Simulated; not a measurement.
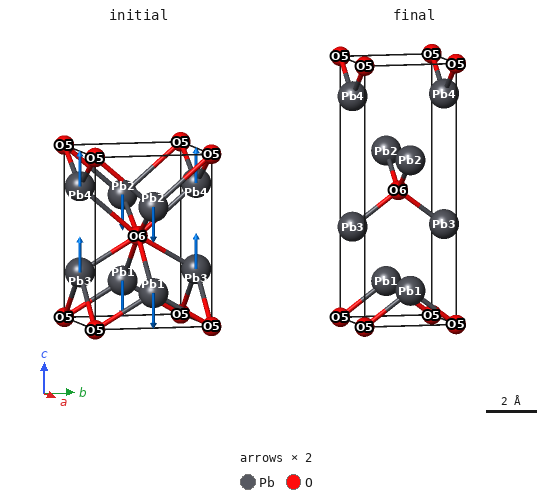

The structure of crystalline Pb2O (built on the tetragonal zirconia_137 type) (coarse preliminary run) before (left) and after (right) a relaxation, at one scale. The blue arrows give the displacements (the part carried along by the change of the cell is left out), magnified 2 times.

A ball-and-stick model of the cell of the calculation, seen slightly off an axis.

Case: anti-tetragonal zirconia type (P4_2/nmc, No. 137).

The calculation used DFT PBE, scalar-relativistic, plane waves, PAW. (plane-wave cutoff 420 eV; k-point mesh 4 × 4 × 4; occupations gaussian; smearing width 0.1 eV; no spin polarisation; cell and atoms relaxed; force threshold 0.04 eV/Å; at most 70 steps)

What changed between the two?

The largest moves relative to the cell, 0.73 Å, are those of Pb1, Pb2, Pb3 and Pb4. Pb4 goes along +c. O stays in place. The drawn cell changes as follows: a = b 4.819 → 3.791 Å (−21.3 %), c 6.937 → 10.510 Å (+51.5 %); the volume changes by −6.3 %. Some distances before and after: Pb1–O6 3.170 → 4.288 Å, Pb1–O5 2.791 → 2.361 Å. The space group stays P4_2/nmc (No. 137). Over 14 accepted moves (17 points after the start) the energy falls by 2.823 eV per cell of the calculation. The largest force component goes from 0.54 to 0.028 eV/Å. The pressure goes from −5.80 to −0.07 GPa. At 3 points the geometry stayed and the basis and grid were re-selected for the new cell (energy shift of 0.193 eV per cell of the calculation at most each time). The run took 2.6 min on 1 thread of Intel(R) Xeon(R) Platinum 8375C CPU @ 2.90GHz (Ice Lake), on a shared host, peak memory 0.5 GiB.
